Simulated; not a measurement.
# RuF3: what the fields show

```yaml
crystal:
  lattice:
    - [0.00000, 4.02776, 0.00000]
    - [0.00000, 0.00000, 4.02776]
    - [4.02776, 0.00000, 0.00000]
  atoms:
    - { symbol: Ru, position: [0.00000, 0.00000, 0.00000] }
    - { symbol: F, position: [0.00000, 0.00000, 0.50000] }
    - { symbol: F, position: [0.00000, 0.50000, 0.01986] }
    - { symbol: F, position: [0.50000, 0.00000, 0.00000] }
```

Space group Pmm2; started from the ReO3 prototype, which need not be the ambient phase; changed on purpose from its base cell (atom 3 (F) moved 0.08 A along x); spin-polarised.

Computed with DFT PBE, scalar-relativistic, plane waves, PAW.

In a PAW calculation such maps are meaningful between the atoms, not at the nuclei.

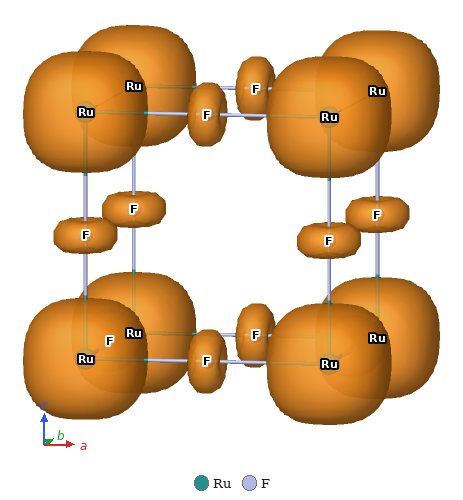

Figure 1. Isosurface of the spin density at +0.08 e/Å³ (orange), seen slightly off an axis. Sticks mark near contacts.

Where is the spin, and how is it ordered?

The spin density sits on Ru: +1.3 μB in one cell of 4 atoms, with smaller moments on other sites: F (up to +0.09 μB): parallel moments, as they must be, since the calculation's own cell holds one magnetic site. The cell of the calculation (4 atoms) carries 1.9 μB of net spin moment.

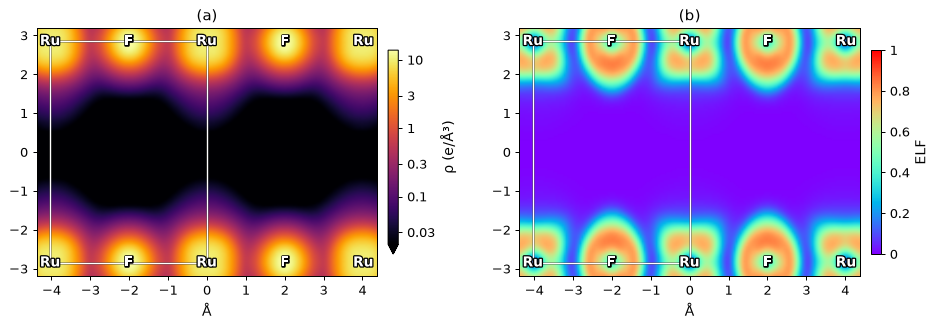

Figure 2. (a) valence charge density (pseudo); (b) electron localisation function on the (011) plane of the conventional cell.

Interpret the plot.

The plane passes through Ru and F nuclei.
Ru–F (2.01 Å): the density is about 0.63 e/Å³ at the midpoint; the ELF peaks at about 0.80 in the valence shell of F, 0.6 Å from its nucleus, and drops to about 0.10 between the two atoms (no localised pair shows between them).
The density dies away to nearly zero in the voids.
The features right at Ru lie inside the PAW spheres, where the map follows smoothed inner orbitals and isn't to be read closely.

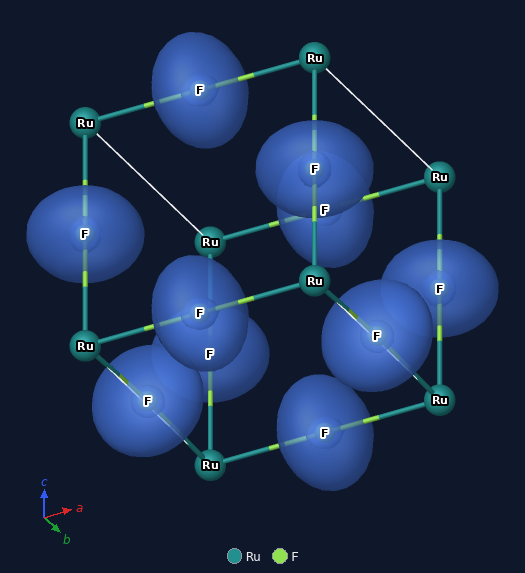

Figure 3. Isosurface of the ELF at 0.65 (blue), seen at an oblique angle. Only the valence region is drawn (cores and ρ < 0.01 e/Å³ removed). Sticks mark near contacts.

Describe the localisation domains.

At this value the surface marks out three regions wrapped around F (the valence shell of each), counted in one cell of 4 atoms. Regions shared between cells count once.

Metal or insulator at this level of theory?

It has no gap at the Fermi level in this calculation; for some compounds with open d or f shells that is a failure of the functional, or of the magnetic order tried, and not a property.

Time and hardware: the PBE single point behind this (4 atoms in its input) took 32 s of wall time on 2 threads of Arm Neoverse V2, with a peak memory of 0.57 GiB. Launch command: `dft run input.yaml --threads 2 --pin off --max-ram 2662MiB --backend cpu --events-out ev --progress --plain --runs-dir out`. The host was shared with other jobs. The program was a development build.
